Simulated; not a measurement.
Geometry relaxation, with input and output: GdNi5 (part 1 of 3)

The run: geometry relaxation of GdNi5 (P6/mmm, 6 atoms in the cell). Method and program: DFT PBEsol, scalar-relativistic, plane waves, PAW, spin-polarised.

The structure was built on a prototype by a generator; it need not be a known phase. It belongs to a series of runs on one base structure; here: Lu -> Gd on all its sites, cell and atoms relaxed. Figures and captions count atoms from 1; the log counts them from 0 in places.

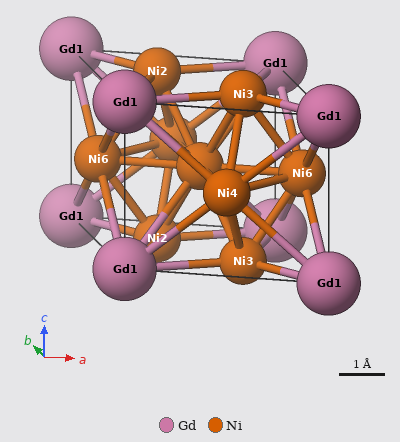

Fig. 1: The starting structure (ball-and-stick view of the cell of the calculation, seen at an oblique angle; atoms are numbered from 1 in the order of the input). An atom can appear more than once, as a periodic image.

## Input
```yaml
crystal:
  lattice:
    - [4.7968578828, 0.0, 0.0]
    - [-2.3984289414, 4.1542007848, 0.0]
    - [0.0, 0.0, 3.9241349921]
  atoms:
    - { symbol: Gd, position: [0.0, 0.0, 0.0], spin: 7.55 }
    - { symbol: Ni, position: [0.3333333333, 0.6666666667, 0.0], spin: 0.25 }
    - { symbol: Ni, position: [0.6666666667, 0.3333333333, 0.0], spin: 0.25 }
    - { symbol: Ni, position: [0.5, 0.0, 0.5], spin: 0.33 }
    - { symbol: Ni, position: [0.5, 0.5, 0.5], spin: 0.33 }
    - { symbol: Ni, position: [0.0, 0.5, 0.5], spin: 0.33 }
basis:
  ecutwfc: 420
kpoints:
  mp_grid: { grid: [9, 9, 8] }
hamiltonian:
  xc: pbesol
scf:
  occupations: { method: gaussian, width: 0.05 }
  lower_state_search: "off"
output:
  forces: true
  stress: true
  eigenvalues: true
  populations: true
  hubbard: { sites: [{ species: Gd, l: f }] }
magnetization:
  spin_polarized: true
relax:
  adjacent_minimum: "off"
  f_tol: 0.01
  max_steps: 50
  cell: { stress_tol: 0.1 }
```

Command:
```bash
dft run input.yaml --threads 8 --pin off --max-ram 14336MiB --backend cpu --events-out ev --progress --plain --runs-dir out
```

## What the program printed
```
Gd: projections on atomic orbitals take those of the free atom [Kr 4d10] 4f7 5s2 5p6 5d1 6s2, of charge +0.00 (hamiltonian.pseudopotentials.projection_atoms); the dataset's partial waves leave at most 2.5e-4 of an orbital's norm unspanned inside its sphere
Engine: dft, aarch64-unknown-linux-gnu
Pseudopotentials: kind: paw
Pseudopotential: Gd, paw, valence charge 18, recommended cutoff 420 eV (normal), Gd.paw
Pseudopotential: Ni, paw, valence charge 18, recommended cutoff 420 eV (normal), Ni.paw
Functional definition: PBEsol
  exchange = pbesol_x
  correlation = pbesol_c
Crystal: 6 atoms, lattice volume = 78.197 Å³
Basis set: ecut = 420 eV, 1525 PW (Γ), exchange–correlation on 72×72×54 points (8 copies of the dense FFT grid, shifted against one another)
Bands: 71, of which v1, the nominal top of the filled ones, is band 54 counted from 1 (53 counted from 0)
Symmetry: 24 space group operations
Space group: P6/mmm (ITA 191), of the structure as read, at distance tolerance 4.3e-5 Å
Magnetic group: BNS 191.233 (UNI 1463), of the structure as read, at distance tolerance 4.3e-5 Å
k-points: 60 of 648
Non-local potential: Gd, projectors of the file, l = 0: 3, l = 1: 2, l = 2: 2, l = 3: 3
Non-local potential: Ni, projectors of the file, l = 0: 3, l = 1: 2, l = 2: 3, l = 3: 1
PAW form: soft (Blöchl's): semilocal exchange-correlation on the pseudo side does not see the compensation charge
PAW frozen core: Gd, regenerated for the run's functional, and the local potential with it (the file was generated under x = pbe(κ = 0.804, μ = 0.2195149727645171), c = pbe(β = 0.06672455060314922))
PAW frozen core: Ni, regenerated for the run's functional, and the local potential with it (the file was generated under x = pbe(κ = 0.804, μ = 0.2195149727645171), c = pbe(β = 0.06672455060314922))
PAW one-centre angular grid: Gd, 590 points (default); XC on 64 Gauss nodes
PAW one-centre angular grid: Ni, 590 points (default); XC on 64 Gauss nodes
Initial density: superposition of atomic densities (chi_scale 0.1, normalization cell, long waves kept (reshape's long-wave potential 0.00 eV rms))
Starting moments: Σ|m| = 9.04 μB on 6 of 6 sites
Initial wavefunctions: pseudopotential atomic-orbital guess
Functional: x = pbesol(κ = 0.804, μ = 0.12345679012345678), c = pbesol(β = 0.046)
SCF iter   1: F=—  HF=-38252.478679 eV  |F-HF|=—  |Δ(HF+E_count)|=         —  Δρ=1.61e-1 (↑1.61e-1 ↓1.61e-1)  dr2=7.89e0  dr2_m=1.60e1  M=7.992 μB ∫|m|=7.999 μB  β_m=0.30  ethr=3.10e-3  ⟨swp⟩=5.5  Hψ=26769  notcnv=0  defer=13
preconditioner: auto → Kerker (q_TF=auto, 2.879 Å⁻¹)  [metal: Δε(μ)=0.006 eV  Ē_g=8.285 eV  σ=0.050 eV  W_gap=0.07  n_scr=26 (ndim 8)  ℏωp=34.1 eV  f_vac=0.000  D(μ)=8.83/eV (n_scr^D=130)]
spin=Collinear: Kerker preconditioning applied to the charge; magnetization (m = ρ↑ − ρ↓) channel mixes plain (no charge-response kernel on spin).
SCF iter   2: F=—  HF=-38253.428773 eV  |F-HF|=—  |Δ(HF+E_count)|=   9.50e-1  Δρ=1.39e-1 (↑1.11e-1 ↓1.39e-1)  dr2=5.26e0  dr2_m=9.68e0  M=8.048 μB ∫|m|=8.056 μB  β_m=0.30  ethr=3.10e-3  ⟨swp⟩=3.0  Hψ=15440  notcnv=0  defer=804
SCF iter   3: F=—  HF=-38253.891454 eV  |F-HF|=—  |Δ(HF+E_count)|=   4.63e-1  Δρ=9.31e-2 (↑7.79e-2 ↓9.31e-2)  dr2=1.33e0  dr2_m=4.97e0  M=7.889 μB ∫|m|=7.913 μB  β_m=0.30  ethr=3.10e-3  ⟨swp⟩=2.8  Hψ=12041  notcnv=0  defer=818
SCF iter   4: F=—  HF=-38254.275667 eV  |F-HF|=—  |Δ(HF+E_count)|=   3.84e-1  Δρ=6.52e-2 (↑5.51e-2 ↓6.52e-2)  dr2=3.55e-1  dr2_m=2.53e0  M=7.857 μB ∫|m|=7.885 μB  β_m=0.30  ethr=1.23e-3  ⟨swp⟩=2.1  Hψ=10662  notcnv=0  defer=819
SCF iter   5: F=—  HF=-38254.525474 eV  |F-HF|=—  |Δ(HF+E_count)|=   2.50e-1  Δρ=4.61e-2 (↑4.38e-2 ↓4.61e-2)  dr2=1.58e-1  dr2_m=1.42e0  M=7.876 μB ∫|m|=7.907 μB  β_m=0.30  ethr=3.29e-4  ⟨swp⟩=3.0  Hψ=14746  notcnv=0  defer=821
SCF iter   6: F=—  HF=-38254.587385 eV  |F-HF|=—  |Δ(HF+E_count)|=   6.19e-2  Δρ=3.28e-2 (↑3.24e-2 ↓3.28e-2)  dr2=5.72e-2  dr2_m=7.49e-1  M=7.850 μB ∫|m|=7.888 μB  β_m=0.30  ethr=1.46e-4  ⟨swp⟩=2.5  Hψ=11763  notcnv=0  defer=824
SCF iter   7: F=—  HF=-38254.641728 eV  |F-HF|=—  |Δ(HF+E_count)|=   5.43e-2  Δρ=2.48e-2 (↑2.48e-2 ↓2.13e-2)  dr2=6.84e-2  dr2_m=3.62e-1  M=7.810 μB ∫|m|=7.854 μB  β_m=0.30  ethr=5.30e-5  ⟨swp⟩=2.5  Hψ=15242  notcnv=0  defer=821
SCF iter   8: F=—  HF=-38254.675310 eV  |F-HF|=—  |Δ(HF+E_count)|=   3.36e-2  Δρ=1.82e-2 (↑1.82e-2 ↓1.51e-2)  dr2=3.80e-2  dr2_m=1.89e-1  M=7.791 μB ∫|m|=7.840 μB  β_m=0.30  ethr=5.30e-5  ⟨swp⟩=2.0  Hψ=11966  notcnv=0  defer=822
Mixer restart at iter 8: flushing history
spin-set hold released at iteration 8 (site moments contracting): the magnetisation degrees of freedom join the quasi-Newton model from the next iteration; the mixer history was flushed
SCF iter   9: F=—  HF=-38254.689486 eV  |F-HF|=—  |Δ(HF+E_count)|=   1.42e-2  Δρ=1.26e-2 (↑1.26e-2 ↓1.13e-2)  dr2=4.65e-3  dr2_m=1.01e-1  M=7.791 μB ∫|m|=7.844 μB  β_m=0.65  ethr=3.51e-5  ⟨swp⟩=2.4  Hψ=9852  notcnv=0  defer=822
SCF iter  10: F=—  HF=-38254.761385 eV  |F-HF|=—  |Δ(HF+E_count)|=   7.19e-2  Δρ=1.78e-2 (↑1.76e-2 ↓1.78e-2)  dr2=7.45e-1  dr2_m=9.41e-4  M=7.740 μB ∫|m|=7.810 μB  β_m=0.43  ethr=4.31e-6  ⟨swp⟩=3.0  Hψ=20560  notcnv=0  defer=825  recentre
SCF iter  11: F=—  HF=-38254.706902 eV  |F-HF|=—  |Δ(HF+E_count)|=   5.45e-2  Δρ=4.03e-3 (↑3.23e-3 ↓4.03e-3)  dr2=3.01e-2  dr2_m=3.77e-4  M=7.777 μB ∫|m|=7.843 μB  β_m=0.32  ethr=4.31e-6  ⟨swp⟩=3.0  Hψ=19448  notcnv=0  defer=827
SCF iter  12: F=—  HF=-38254.704778 eV  |F-HF|=—  |Δ(HF+E_count)|=   2.12e-3  Δρ=8.65e-4 (↑8.65e-4 ↓3.55e-4)  dr2=4.83e-4  dr2_m=1.64e-4  M=7.773 μB ∫|m|=7.840 μB  β_m=0.66  ethr=4.31e-6  ⟨swp⟩=2.0  Hψ=13403  notcnv=0  defer=828
SCF iter  13: F=—  HF=-38254.705129 eV  |F-HF|=—  |Δ(HF+E_count)|=   3.51e-4  Δρ=9.76e-4 (↑9.76e-4 ↓3.26e-4)  dr2=9.15e-4  dr2_m=1.27e-4  M=7.779 μB ∫|m|=7.848 μB  β_m=0.83  ethr=4.47e-7  ⟨swp⟩=2.5  Hψ=13253  notcnv=0  defer=828
SCF iter  14: F=—  HF=-38254.705172 eV  |F-HF|=—  |Δ(HF+E_count)|=   4.30e-5  Δρ=6.63e-4 (↑6.63e-4 ↓5.69e-4)  dr2=5.12e-4  dr2_m=1.25e-4  M=7.797 μB ∫|m|=7.870 μB  β_m=0.91  ethr=4.47e-7  ⟨swp⟩=2.0  Hψ=12183  notcnv=0  defer=828
SCF iter  15: F=—  HF=-38254.705367 eV  |F-HF|=—  |Δ(HF+E_count)|=   1.95e-4  Δρ=1.06e-3 (↑4.77e-4 ↓1.06e-3)  dr2=1.12e-3  dr2_m=7.60e-5  M=7.812 μB ∫|m|=7.889 μB  β_m=0.95  ethr=4.47e-7  ⟨swp⟩=2.1  Hψ=12770  notcnv=0  defer=828
SCF iter  16: F=—  HF=-38254.705401 eV  |F-HF|=—  |Δ(HF+E_count)|=   3.35e-5  Δρ=7.85e-4 (↑4.61e-4 ↓7.85e-4)  dr2=8.49e-4  dr2_m=8.72e-5  M=7.826 μB ∫|m|=7.905 μB  β_m=0.19  ethr=4.47e-7  ⟨swp⟩=2.2  Hψ=12515  notcnv=0  defer=828
SCF iter  17: F=—  HF=-38254.705258 eV  |F-HF|=—  |Δ(HF+E_count)|=   1.43e-4  Δρ=4.09e-4 (↑4.09e-4 ↓3.15e-4)  dr2=3.64e-5  dr2_m=8.71e-5  M=7.852 μB ∫|m|=7.934 μB  β_m=0.74  ethr=4.47e-7  ⟨swp⟩=2.0  Hψ=12183  notcnv=0  defer=828
SCF iter  18: F=—  HF=-38254.705329 eV  |F-HF|=—  |Δ(HF+E_count)|=   7.10e-5  Δρ=4.47e-4 (↑4.47e-4 ↓2.77e-4)  dr2=3.10e-5  dr2_m=9.04e-5  M=7.877 μB ∫|m|=7.962 μB  β_m=0.55  ethr=3.37e-8  ⟨swp⟩=2.0  Hψ=12384  notcnv=0  defer=828
SCF iter  19: F=—  HF=-38254.705411 eV  |F-HF|=—  |Δ(HF+E_count)|=   8.28e-5  Δρ=4.13e-4 (↑4.13e-4 ↓3.59e-4)  dr2=9.07e-6  dr2_m=1.05e-4  M=7.916 μB ∫|m|=8.005 μB  β_m=0.64  ethr=2.87e-8  ⟨swp⟩=2.0  Hψ=12716  notcnv=0  defer=828
SCF iter  20: F=—  HF=-38254.705317 eV  |F-HF|=—  |Δ(HF+E_count)|=   9.46e-5  Δρ=4.86e-4 (↑4.86e-4 ↓2.13e-4)  dr2=4.52e-5  dr2_m=8.52e-5  M=7.868 μB ∫|m|=7.951 μB  β_m=0.37  ethr=8.40e-9  ⟨swp⟩=2.6  Hψ=14499  notcnv=0  defer=828
SCF iter  21: F=—  HF=-38254.705197 eV  |F-HF|=—  |Δ(HF+E_count)|=   1.19e-4  Δρ=3.74e-4 (↑3.67e-4 ↓3.74e-4)  dr2=2.15e-5  dr2_m=9.42e-5  M=7.813 μB ∫|m|=7.890 μB  β_m=0.46  ethr=8.40e-9  ⟨swp⟩=2.9  Hψ=15942  notcnv=0  defer=828
SCF iter  22: F=—  HF=-38254.705332 eV  |F-HF|=—  |Δ(HF+E_count)|=   1.34e-4  Δρ=4.78e-4 (↑4.78e-4 ↓2.26e-4)  dr2=4.22e-5  dr2_m=8.74e-5  M=7.877 μB ∫|m|=7.962 μB  β_m=0.99  ethr=8.40e-9  ⟨swp⟩=2.9  Hψ=16053  notcnv=0  defer=828
SCF iter  23: F=—  HF=-38254.705124 eV  |F-HF|=—  |Δ(HF+E_count)|=   2.08e-4  Δρ=6.59e-4 (↑6.59e-4 ↓3.74e-4)  dr2=2.36e-4  dr2_m=1.33e-4  M=7.773 μB ∫|m|=7.844 μB  β_m=1.00  ethr=8.40e-9  ⟨swp⟩=3.3  Hψ=18511  notcnv=0  defer=828  recentre
SCF iter  24: F=—  HF=-38254.705222 eV  |F-HF|=—  |Δ(HF+E_count)|=   9.85e-5  Δρ=6.06e-4 (↑6.06e-4 ↓4.14e-4)  dr2=2.93e-4  dr2_m=1.05e-4  M=7.815 μB ∫|m|=7.891 μB  β_m=0.05  ethr=8.40e-9  ⟨swp⟩=2.5  Hψ=15323  notcnv=0  defer=828
SCF iter  25: F=—  HF=-38254.705314 eV  |F-HF|=—  |Δ(HF+E_count)|=   9.14e-5  Δρ=3.69e-4 (↑3.69e-4 ↓3.53e-4)  dr2=2.32e-5  dr2_m=8.95e-5  M=7.871 μB ∫|m|=7.955 μB  β_m=0.19  ethr=8.40e-9  ⟨swp⟩=3.0  Hψ=16948  notcnv=0  defer=828
SCF iter  26: F=—  HF=-38254.705615 eV  |F-HF|=—  |Δ(HF+E_count)|=   3.01e-4  Δρ=5.37e-4 (↑5.30e-4 ↓5.37e-4)  dr2=3.05e-6  dr2_m=2.03e-4  M=7.997 μB ∫|m|=8.097 μB  β_m=0.69  ethr=8.40e-9  ⟨swp⟩=3.3  Hψ=18999  notcnv=0  defer=828
SCF iter  27: F=—  HF=-38254.706650 eV  |F-HF|=—  |Δ(HF+E_count)|=   1.03e-3  Δρ=8.78e-4 (↑8.78e-4 ↓8.74e-4)  dr2=2.43e-5  dr2_m=5.38e-4  M=8.237 μB ∫|m|=8.374 μB  β_m=0.10  ethr=2.82e-9  ⟨swp⟩=4.0  Hψ=22827  notcnv=0  defer=828  recentre
SCF iter  28: F=—  HF=-38254.706368 eV  |F-HF|=—  |Δ(HF+E_count)|=   2.81e-4  Δρ=9.17e-4 (↑9.17e-4 ↓9.11e-4)  dr2=7.17e-6  dr2_m=5.96e-4  M=8.182 μB ∫|m|=8.308 μB  β_m=0.43  ethr=2.82e-9  ⟨swp⟩=3.2  Hψ=17988  notcnv=0  defer=828
SCF iter  29: F=—  HF=-38254.705617 eV  |F-HF|=—  |Δ(HF+E_count)|=   7.51e-4  Δρ=6.01e-4 (↑6.01e-4 ↓4.85e-4)  dr2=1.44e-5  dr2_m=2.09e-4  M=7.998 μB ∫|m|=8.099 μB  β_m=0.71  ethr=2.82e-9  ⟨swp⟩=3.9  Hψ=22439  notcnv=0  defer=828
SCF iter  30: F=—  HF=-38254.705779 eV  |F-HF|=—  |Δ(HF+E_count)|=   1.63e-4  Δρ=7.44e-4 (↑7.44e-4 ↓6.05e-4)  dr2=1.69e-5  dr2_m=3.24e-4  M=8.050 μB ∫|m|=8.157 μB  β_m=0.63  ethr=2.82e-9  ⟨swp⟩=3.0  Hψ=16748  notcnv=0  defer=828
SCF iter  31: F=—  HF=-38254.706318 eV  |F-HF|=—  |Δ(HF+E_count)|=   5.39e-4  Δρ=1.01e-3 (↑1.01e-3 ↓7.97e-4)  dr2=6.23e-5  dr2_m=5.72e-4  M=8.170 μB ∫|m|=8.295 μB  β_m=0.60  ethr=2.82e-9  ⟨swp⟩=3.8  Hψ=21413  notcnv=0  defer=828
SCF iter  32: F=—  HF=-38254.705762 eV  |F-HF|=—  |Δ(HF+E_count)|=   5.57e-4  Δρ=7.13e-4 (↑7.13e-4 ↓5.97e-4)  dr2=1.28e-5  dr2_m=3.05e-4  M=8.044 μB ∫|m|=8.150 μB  β_m=0.67  ethr=2.82e-9  ⟨swp⟩=3.8  Hψ=21449  notcnv=0  defer=828
SCF iter  33: F=—  HF=-38254.705370 eV  |F-HF|=—  |Δ(HF+E_count)|=   3.91e-4  Δρ=3.93e-4 (↑3.93e-4 ↓3.45e-4)  dr2=3.85e-6  dr2_m=9.68e-5  M=7.898 μB ∫|m|=7.985 μB  β_m=0.96  ethr=2.82e-9  ⟨swp⟩=3.8  Hψ=22068  notcnv=0  defer=828
SCF iter  34: F=—  HF=-38254.704940 eV  |F-HF|=—  |Δ(HF+E_count)|=   4.30e-4  Δρ=6.54e-4 (↑6.00e-4 ↓6.54e-4)  dr2=2.28e-5  dr2_m=2.74e-4  M=7.729 μB ∫|m|=7.793 μB  β_m=0.27  ethr=2.82e-9  ⟨swp⟩=3.8  Hψ=22638  notcnv=0  defer=828  recentre
SCF iter  35: F=—  HF=-38254.705798 eV  |F-HF|=—  |Δ(HF+E_count)|=   8.58e-4  Δρ=8.12e-4 (↑6.66e-4 ↓8.12e-4)  dr2=2.78e-5  dr2_m=3.87e-4  M=8.062 μB ∫|m|=8.172 μB  β_m=0.61  ethr=2.82e-9  ⟨swp⟩=4.7  Hψ=26113  notcnv=0  defer=828
SCF iter  36: F=—  HF=-38254.705344 eV  |F-HF|=—  |Δ(HF+E_count)|=   4.54e-4  Δρ=4.63e-4 (↑3.46e-4 ↓4.63e-4)  dr2=1.65e-5  dr2_m=1.15e-4  M=7.890 μB ∫|m|=7.976 μB  β_m=0.77  ethr=2.82e-9  ⟨swp⟩=3.5  Hψ=21753  notcnv=0  defer=828
SCF iter  37: F=—  HF=-38254.705903 eV  |F-HF|=—  |Δ(HF+E_count)|=   5.59e-4  Δρ=8.46e-4 (↑7.34e-4 ↓8.46e-4)  dr2=1.61e-5  dr2_m=4.43e-4  M=8.086 μB ∫|m|=8.200 μB  β_m=0.58  ethr=2.82e-9  ⟨swp⟩=3.9  Hψ=22513  notcnv=0  defer=828  recentre
SCF iter  38: F=—  HF=-38254.705755 eV  |F-HF|=—  |Δ(HF+E_count)|=   1.48e-4  Δρ=7.11e-4 (↑6.36e-4 ↓7.11e-4)  dr2=8.45e-6  dr2_m=3.22e-4  M=8.044 μB ∫|m|=8.152 μB  β_m=0.98  ethr=2.82e-9  ⟨swp⟩=3.0  Hψ=16092  notcnv=0  defer=828
SCF iter  39: F=—  HF=-38254.706139 eV  |F-HF|=—  |Δ(HF+E_count)|=   3.84e-4  Δρ=9.04e-4 (↑9.04e-4 ↓8.66e-4)  dr2=7.80e-6  dr2_m=5.55e-4  M=8.137 μB ∫|m|=8.257 μB  β_m=0.95  ethr=2.82e-9  ⟨swp⟩=3.6  Hψ=19797  notcnv=0  defer=828
SCF iter  40: F=—  HF=-38254.705572 eV  |F-HF|=—  |Δ(HF+E_count)|=   5.67e-4  Δρ=5.25e-4 (↑5.22e-4 ↓5.25e-4)  dr2=2.63e-6  dr2_m=1.94e-4  M=7.984 μB ∫|m|=8.083 μB  ethr=2.82e-9  ⟨swp⟩=8.2  Hψ=45683  notcnv=0
Mixer restart at iter 40: flushing history
iteration 40: the SCF's residuals had fallen too slowly under its mixing. It goes on by minimising its free energy, and can end on another state than longer mixing would; under `scf.algorithm: density_mixing` no SCF does so, but by `scf.convergence.dm_fallback`
```

Cost: the PBEsol cell relaxation behind this (6 atoms in its input) took 1.7 min of wall time on 8 threads of Arm Neoverse V1, with a peak memory of 2.5 GiB. The host was shared with other jobs. The program was a development build.
